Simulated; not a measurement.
**SiO2: density, localisation and related maps**

Input

```
crystal:
  lattice:
    - [5.0300282625, 0.0, 0.0]
    - [0.0, 4.0714623524, 0.0]
    - [0.0, 0.0, 4.4829373027]
  atoms:
    - { symbol: Si, position: [0.0981057305, 0.25, 0.2043333333] }
    - { symbol: Si, position: [0.4018942695, 0.25, 0.7043333333] }
    - { symbol: Si, position: [0.5981057305, 0.75, 0.2043333333] }
    - { symbol: Si, position: [0.9018942695, 0.75, 0.7043333333] }
    - { symbol: O, position: [0.3679337648, 0.0188142798, 0.3739448563] }
    - { symbol: O, position: [0.1320662352, 0.0188142798, 0.8739448563] }
    - { symbol: O, position: [0.6320662352, 0.5188142798, 0.5347218103] }
    - { symbol: O, position: [0.8679337648, 0.5188142798, 1.0347218103] }
    - { symbol: O, position: [0.3679337648, 0.4811857202, 1.0347218103] }
    - { symbol: O, position: [0.1320662352, 0.4811857202, 0.5347218103] }
    - { symbol: O, position: [0.8679337648, 0.9811857202, 0.3739448563] }
    - { symbol: O, position: [0.6320662352, 0.9811857202, 0.8739448563] }
kpoints:
  mp_grid: { grid: [4, 4, 4] }
  band_path:
    path:
      - [0.0, 0.0, 0.0]
      - [0.0, 0.5, 0.0]
      - [-0.5, 0.5, 0.0]
      - [-0.5, 0.0, 0.0]
      - [0.0, 0.0, 0.5]
      - [0.0, 0.5, 0.5]
      - [-0.5, 0.5, 0.5]
      - [-0.5, 0.0, 0.5]
      - [0.0, 0.0, -0.002604]
    npoints: 1
hamiltonian:
  xc: pbe0
scf:
  occupations: { method: fixed }
  n_extra_bands: 7
output:
  forces: true
  stress: true
  eigenvalues: true
  write_density: true
  write_potential: true
  elf: true
  volumetric_format: npy
```

Below, planes, directions and counts refer to the conventional cell (a = 4.07 Å, b = 5.03 Å, c = 4.48 Å, α = 90.00°, β = 90.00°, γ = 90.00°).

Space group Pbcn; a cell that goes back to a database of computed crystals (as listed there, or changed since), not necessarily the ambient phase; started from the polar orthorhombic host prototype, which need not be the ambient phase; computed pressure about −2 GPa in this cell.

Theory: DFT, PBE0, plane waves, PAW.

The density is the valence pseudo-density of a PAW calculation; it isn't the true density close to the nuclei.

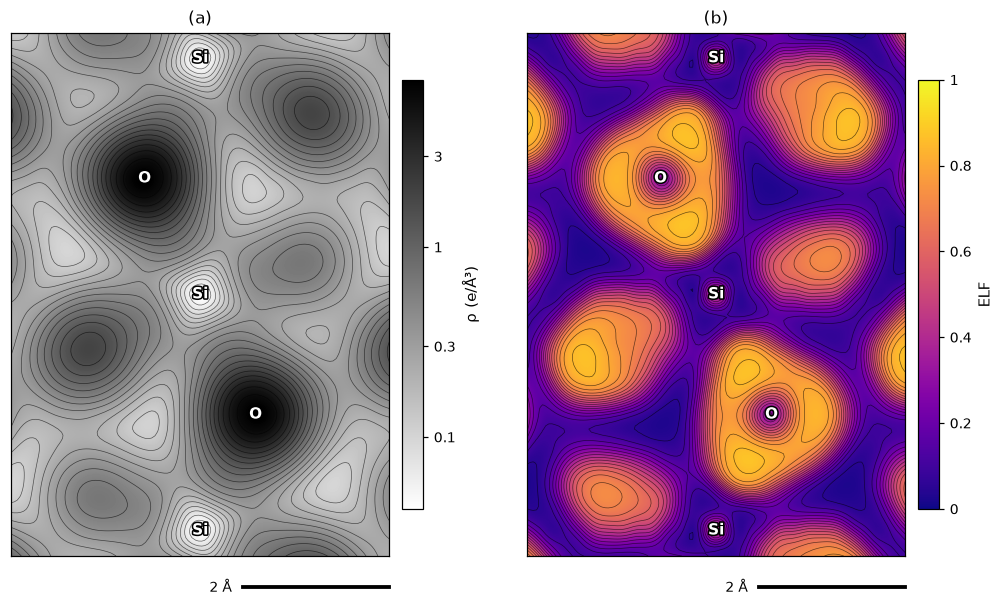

Figure 1. (a) valence pseudo-density; (b) electron localisation function on the (110) plane of the conventional cell.

What do the fields say about this system?

The section cuts through Si and O sites. Atoms just off the plane (O, 0.6 Å away) can leave unmarked features too. Si–O (1.77 Å): the density is about 0.94 e/Å³ at the midpoint; the ELF peaks at about 0.90 between the atoms. Si–O (1.82 Å): ρ is about 0.85 e/Å³ halfway; the ELF peaks at about 0.85 between the atoms. Between the atoms the lowest density in this plane is 0.1 e/Å³.

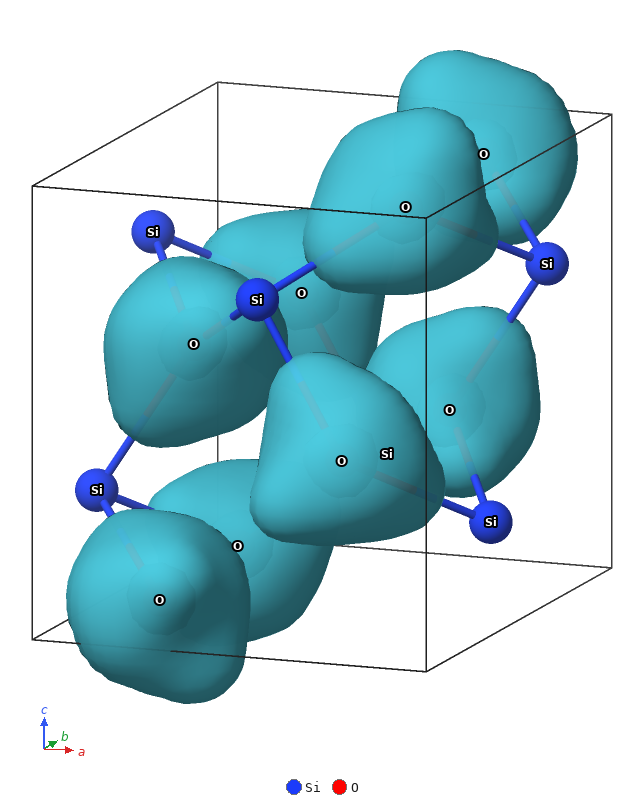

Figure 2. Isosurface of the ELF at 0.65 (cyan), seen slightly off an axis. Core shells and regions of very low density are left out. Sticks mark near contacts.

Describe the localisation domains.

At this value the surface marks out eight regions on O in which the atom's valence shell and bonds are merged, counted in one cell of 12 atoms. Regions shared between cells count once.


Si–O (1.76 Å): the ELF peaks at about 0.85 between the atoms.

Metal or insulator at this level of theory?

It is gapped, with a Kohn–Sham gap of 8.6 eV on the k-point mesh (the band edges may lie off the mesh, which would make the gap smaller).

Cost: the PBE0 single point behind this (12 atoms in its input) took 37 s of wall time on one NVIDIA H100 GPU, with 2 threads of AMD EPYC 7R13 (Zen 3). The machine was shared with other jobs. The program was a development build.
